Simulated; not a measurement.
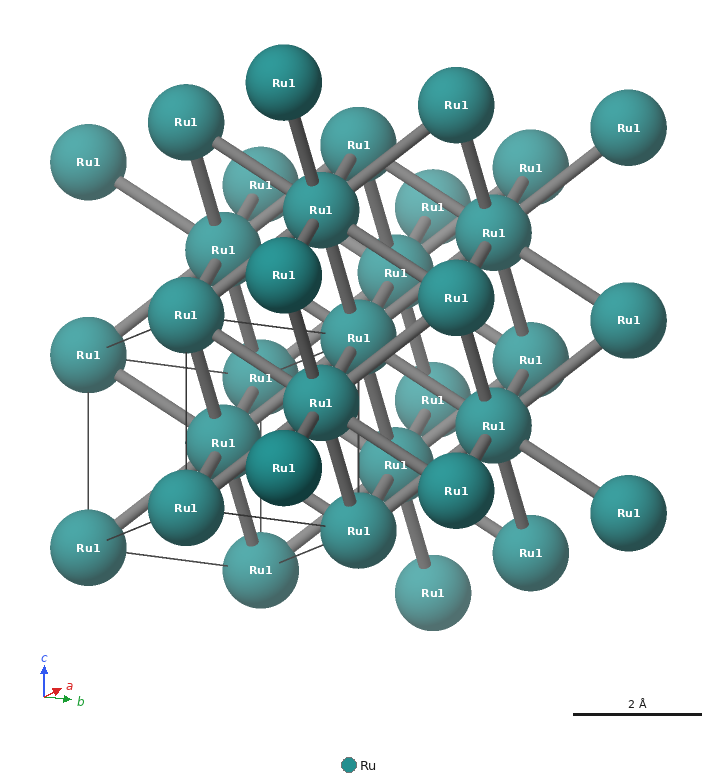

The input geometry (ball-and-stick view of the cell 2 times as large as that of the calculation, set on its symmetry axes, repeated 2 × 2 × 2, seen at an oblique angle; atoms are numbered from 1 in the order of the input).

Single-point calculation, with input and output: Ru

Ru (Im-3m, 1 atom in the cell), computed with DFT PBE, scalar-relativistic, plane waves, PAW, no spin polarisation.

The structure was made by a generator; it need not be a known phase. It belongs to a series of runs on one base structure; here: volume 15.005 Å³/atom. Figures and captions count atoms from 1; the log counts them from 0 in places.

The input:
```yaml
crystal:
  lattice:
    - [-1.553776182, 1.553776182, 1.553776182]
    - [1.553776182, -1.553776182, 1.553776182]
    - [1.553776182, 1.553776182, -1.553776182]
  atoms:
    - { symbol: Ru, position: [0.0, 0.0, 0.0] }
basis:
  ecutwfc: 420
  ecutrho_ratio: 4
kpoints:
  mp_grid: { grid: [10, 10, 10] }
hamiltonian:
  xc: pbe
scf:
  occupations: { method: gaussian, width: 0.05 }
output:
  forces: true
  stress: true
  eigenvalues: true
```

Machine: 4 threads of an x86-64 CPU, shared host.

Output:
```
Engine: dft, x86_64-unknown-linux-gnu
Pseudopotentials: kind: paw
Pseudopotential: Ru, paw, valence charge 16, recommended cutoff 420 eV (normal), Ru.paw
Functional definition: PBE
  parameter kappa = 0.804
  parameter beta = 0.06672455060314922
  exchange = pbe_x(kappa = kappa, mu = beta*pi^2/3)
  correlation = pbe_c(beta = beta)
Crystal: 1 atoms, lattice volume = 15.005 Å³
Basis set: ecut = 420 eV, 321 PW (Γ), exchange–correlation on 36×36×36 points (8 copies of the dense FFT grid, shifted against one another)
Bands: 12, of which v1, the nominal top of the filled ones, is band 8 counted from 1 (7 counted from 0)
Symmetry: 48 space group operations
Space group: Im-3m (ITA 229), of the structure as read, at distance tolerance 2.5e-5 Å
k-points: 47 of 1000
Non-local potential: Ru, projectors of the file, l = 0: 3, l = 1: 2, l = 2: 2, l = 3: 1
PAW form: soft (Blöchl's): semilocal exchange-correlation on the pseudo side does not see the compensation charge
PAW one-centre angular grid: Ru, 590 points (default); XC on 64 Gauss nodes
Initial density: superposition of atomic densities (neutral atoms: chi_scale 0, normalization atom), corrected by the library's trained network
Initial wavefunctions: pseudopotential atomic-orbital guess
Functional: x = pbe(κ = 0.804, μ = 0.2195149727645171), c = pbe(β = 0.06672455060314922)
SCF iter   1: F=—  HF=-5878.027326 eV  |F-HF|=—  |Δ(HF+E_count)|=         —  Δρ=9.66e-3  dr2=2.54e-3  ethr=1.77e-3  ⟨swp⟩=5.2  Hψ=3126  notcnv=0
preconditioner: auto → none  [metal: Δε(μ)=0.015 eV  Ē_g=10.352 eV  σ=0.050 eV  W_gap=0.17  n_scr=0 (ndim 8)  ℏωp=27.1 eV  f_vac=0.000  D(μ)=2.32/eV (n_scr^D=42)]
SCF iter   2: F=—  HF=-5878.027110 eV  |F-HF|=—  |Δ(HF+E_count)|=   2.16e-4  Δρ=4.52e-3  dr2=5.42e-4  ethr=1.59e-5  ⟨swp⟩=2.4  Hψ=1139  notcnv=0
SCF iter   3: F=—  HF=-5878.027223 eV  |F-HF|=—  |Δ(HF+E_count)|=   1.13e-4  Δρ=1.83e-4  dr2=2.19e-6  ethr=3.39e-6  ⟨swp⟩=1.1  Hψ=605  notcnv=0
SCF iter   4: F=—  HF=-5878.027220 eV  |F-HF|=—  |Δ(HF+E_count)|=   3.00e-6  Δρ=6.48e-5  dr2=4.41e-7  ethr=1.37e-8  ⟨swp⟩=2.0  Hψ=931  notcnv=0
iter 5 did not close the SCF: its close was put off for the readings that it lacked (scf_convergence_deferred on its scf_iter line)
SCF iter   5: F=-5878.027220 eV  HF=-5878.027220 eV  |F-HF|=1.24e-8  |Δ(HF+E_count)|=   2.43e-8  Δρ=1.51e-5  dr2=6.52e-9  ethr=2.76e-9  ⟨swp⟩=2.3  Hψ=778  notcnv=0
SCF iter   6: F=-5878.027220 eV  HF=-5878.027220 eV  |F-HF|=1.11e-9  |Δ(HF+E_count)|=   1.18e-8  Δρ=4.24e-6  dr2=5.97e-10  ethr=4.07e-11  ⟨swp⟩=2.3  Hψ=1911  notcnv=0
SCF 1 converged in 6 iterations: F = -5878.027220 eV  dr2 = 5.97e-10
  greatest PAW one-centre occupation: 0.998 electrons in one spin orbital (limit 2), on the Ru atom at site 0 (counted from 0), in its partial waves of l = 0
```

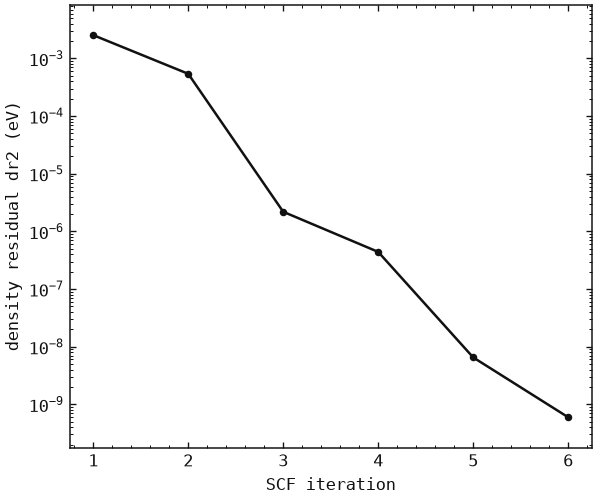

Convergence of the self-consistent field: density residual dr2 against the SCF iteration. The residual falls at every step.

```
SCF converged after 6 iterations
Free energy (F): -5878.027220 eV
Harris-Foulkes:  -5878.027220 eV  (|F-HF|=1.11e-9)
Internal energy: -5878.024281 eV  (E = F + TS)
E sigma→0 (E₀):  -5878.025750 eV
Entropy (-TS):   -0.002939 eV (-2.939 meV/atom)
Fermi energy:    20.900017 eV
--- Per-component energies (eV) ---
  E_band       = -90.687116
  E_kinetic    = 511.608979
  E_local      = -1362.923440  (includes V_loc(G=0)·N_el)
  E_nonlocal   = 343.891854
  E_hartree    = 438.025765
  E_xc         = -189.209692
  E_vxc        = -237.399635  (∫ρ·V_xc dr)
  E_paw        = -3460.911718  (= ΣΔE_a)
  E_vpaw       = -221.916054  (= ΣTr[D̂ρ^β])
  E_aug_tail   = -0.000181  (compensation charges beyond the density's cutoff)
  E_ewald      = -2158.505848
  E_smearing   = -0.002939  (= −TS)
  E_closure    = 0.000000  (closes the sum)
  Σ components = -5878.027220   (vs F -5878.027220, Δ=0.00e0)
--- Forces (eV/Å), atoms counted from 1 ---
  atom   1  Ru     0.00000000    -0.00000000    -0.00000000
  max |Σ_I F_I| component: 1.36e-31 eV/Å
--- Stress (GPa, compression-positive) ---
      -13.109927      -0.000000       0.000000
       -0.000000     -13.109927       0.000000
       -0.000000      -0.000000     -13.109927
  P = ⅓ Tr σ = -13.1099 GPa (-131.099 kbar)
--- Band table (eV; the first three rows and the last of 47) ---
  k-point 0: bands = ["-52.0494", "-21.5795", "-21.5795", "-21.5795", "13.3881", "18.3954", "18.3954", "18.3954", "20.8445", "20.8445", "37.7684", "37.7684"]
  k-point 1: bands = ["-52.0373", "-21.6562", "-21.6046", "-21.5795", "13.7882", "18.2212", "18.3808", "18.7339", "20.6390", "20.8574", "37.9279", "38.0443"]
  k-point 2: bands = ["-52.0053", "-21.8545", "-21.6701", "-21.5798", "14.7883", "17.7934", "18.3379", "19.6930", "20.4075", "20.9137", "37.6087", "37.6447"]
  k-point 46: bands = ["-51.8262", "-22.1339", "-22.1339", "-22.1339", "15.2953", "15.2953", "22.5380", "22.5380", "22.5380", "29.8373", "29.8373", "29.8373"]
```

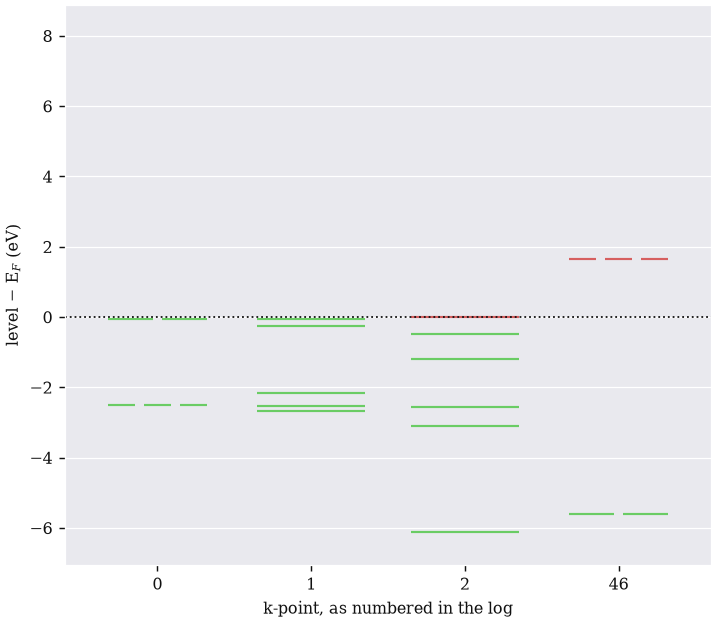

Kohn–Sham levels near the Fermi level (dotted) at the few k-points that the log prints; levels within 0.02 eV of each other stand side by side. The system is metallic on the full mesh.

Results in brief:

```csv
quantity,value
outcome,converged
space group (tolerance 0.01 Å),Im-3m (229)
electrons treated,16
free energy,−5878.0272 eV
Fermi energy,20.900 eV
gap on the k-point mesh,none (metallic)
pressure,−13.11 GPa
largest force (length of the vector),under 0.001 eV/Å
wall time,0.57 s (CPU time 1.2 s)
peak memory,0.33 GiB
```

Remarks:

The cell is under a tension of 13.1 GPa at this level, so it is not at its volume of zero pressure.
